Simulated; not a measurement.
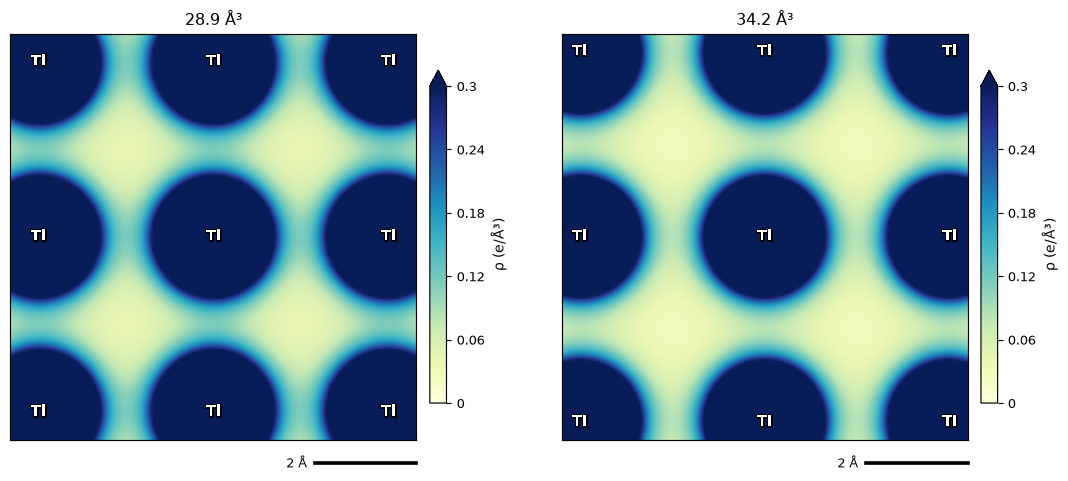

Tl. The valence charge density (pseudo) of cells scaled evenly to different volumes (given per atom above each panel), on the (101) plane of each (indices in the axes of the cell below), at one length scale and on one colour scale.

A generated structure, not necessarily the stable one; computed without spin polarisation.

These are results of DFT, revPBE, plane waves (420 eV) with PAW, scalar-relativistic, not measurements.

The density is the valence pseudo-density of a PAW calculation; it isn't the true density close to the nuclei.

The largest cell:

```yaml
crystal:
  lattice:
    - [0.00000, 2.57607, 2.57607]
    - [2.57607, 0.00000, 2.57607]
    - [2.57607, 2.57607, 0.00000]
  atoms:
    - { symbol: Tl, position: [0.00000, 0.00000, 0.00000] }
```

| volume (Å³/atom) | Tl–Tl contact in the plane (Å) | ρ at its midpoint (e/Å³) | pressure (GPa) | 
| --- | --- | --- | --- |
| 28.93 | 3.446 | 0.114 | 3.9 | 
| 30.25 | 3.497 | ? | ? | 
| 34.19 | 3.643 | 0.083 | −0.8 | 

**What values belong in the row with question marks?**

Over the known rows ln ρ falls by 1.61 per Å of Tl–Tl distance (the line through the two), which gives 0.105 e/Å³ at 3.497 Å; the calculation gives 0.105 e/Å³. For the pressure, a straight line in volume between the neighbouring rows gives 2.7 GPa; the calculation gives 2.2, lower because pressure rises ever faster on compression.

Cost: 3 timed runs behind this (revPBE equation of state) needed 0.89 to 1 s of wall time each, on 2 threads (processor not recorded). The program was a development build.
